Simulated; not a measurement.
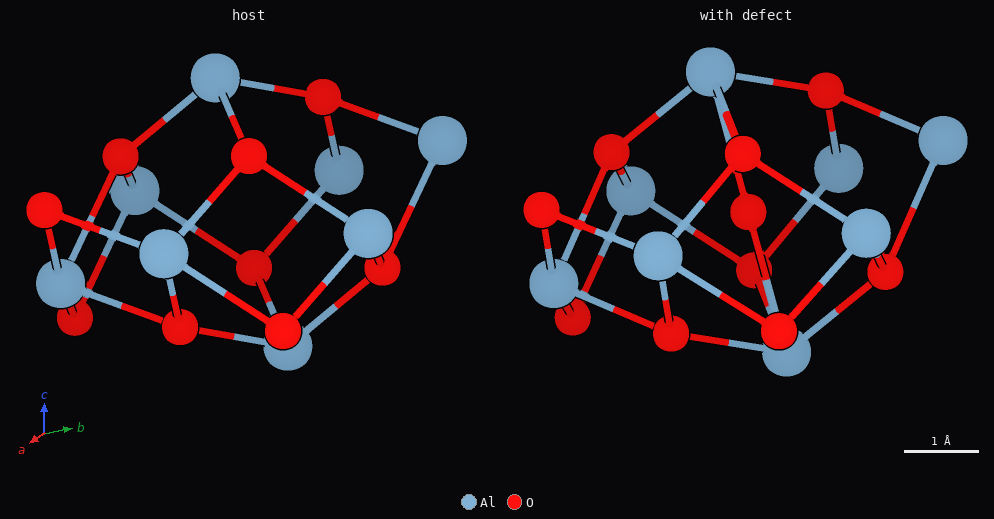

Left: perfect Al2O3. Right: the same region with one point defect, after relaxing the atoms in a supercell of 120 sites. The picture is a ball-and-stick view of the atoms within 3.3 Å of one point, seen from a free direction.

Theory: DFT, PBEsol, PAW, plane waves. Set-up: plane-wave cutoff 420 eV; k-point mesh 1 × 1 × 1; mesh shifted by (0.25, 0.25, 0.25); collinear spin. Fermi-Dirac smearing of 0.01 eV. A uniform background neutralises the charged cell. The axes drawn are those of the host's conventional cell.

> Which defect is it?

An extra oxygen atom is put between the host's atoms (an interstitial).

The charge state of the cell is +1.

> How does the lattice respond?

The O atom starts at a place that has, in the undisturbed host, about 6 O at 1.85 to 2.13 Å, 2 Al at 1.85 to 2.02 Å around it and ends with 2 Al at 2.01 Å, 6 O at 2.09 to 2.10 Å. Of the host's atoms, an oxygen atom moves furthest from its site, by 0.12 Å. The O atom itself moves about 0.21 Å from where it was put, the exact value depending on how a shift of the host is counted. The cell's net moment is 3.00 μB.

Limits of the set-up: the cell is charged, on a uniform background, and energies carry no finite-size correction.

Cost: the PBEsol relaxation behind this (121 atoms in its input) took 14 s of wall time on one NVIDIA GB300 GPU, with 8 threads of Arm Neoverse V2. Launch command: `dft run in.yaml --threads 8 --pin off --max-ram 118750MiB --runs-dir r --events-out ev --progress --plain --backend cuda --devices 0,`. The machine was shared, and the program was a development build.
